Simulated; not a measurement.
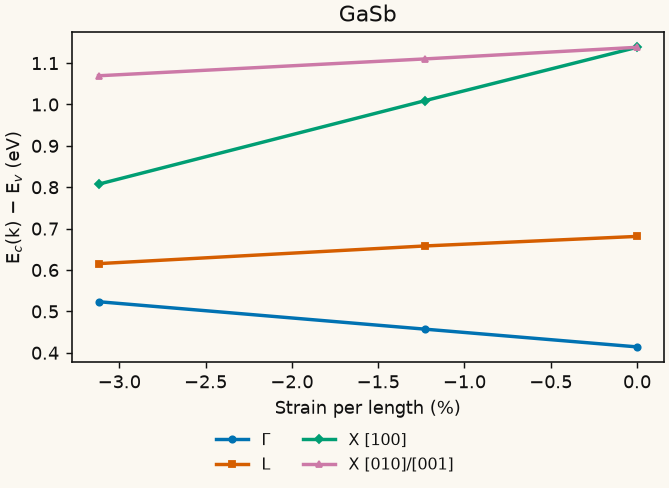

Lowest conduction level at each named k point, counted from the valence-band top at Γ.

System: zincblende GaSb, space group F-43m, 2 atoms in the primitive cell, relaxed with r2SCAN; unstrained, cubic a = 6.132 Å. The cell is strained along x with the other two lengths held; symmetry fixes the atoms. Points keep the names of the unstrained cell; those that the strain makes unlike carry their directions on the cubic axes x, y, z. Level of theory: r2SCAN, built-in PAW set, no spin polarisation, no spin-orbit coupling, 8×8×8 k mesh, 500 eV cutoff, Fermi-Dirac smearing of 0.02 eV.

How does the strain split the X points of the conduction band?

Answer. Unstrained, the X points are equivalent. At −3.12 % the lowest conduction level is 0.81 eV at X [100] and 1.07 eV at X [010]/[001] above the valence top, a splitting of 0.26 eV, or 84 meV for each 1 % of strain on average.

The values:
| strain | Γ (eV) | L (eV) | X [100] (eV) | X [010]/[001] (eV) |
| --- | --- | --- | --- | --- |
| −3.12 % | 0.52 | 0.62 | 0.81 | 1.07 |
| −1.23 % | 0.46 | 0.66 | 1.01 | 1.11 |
| 0 % | 0.41 | 0.68 | 1.14 | 1.14 |

The strain splits the threefold valence top at Γ, and levels count from its highest part. Spin-orbit coupling is left out, which matters for Sb. The PAW data sets were made with another functional. LDA, GGA and most meta-GGA functionals understate gaps.

Run times: 3 timed runs behind this (r2SCAN single point; inputs of 2 atoms) took 2.1 to 3.9 s of wall time each, on 2 to 4 threads of AMD EPYC 7R13 (Zen 3) or Intel Xeon Platinum 8488C (Sapphire Rapids), where recorded. Launch command of the longest: `dft run input.yaml --threads 4 --pin off --max-ram 3686MiB --backend cpu --events-out ev --progress --plain --runs-dir out`. Some hosts were shared, and the program was a development build.
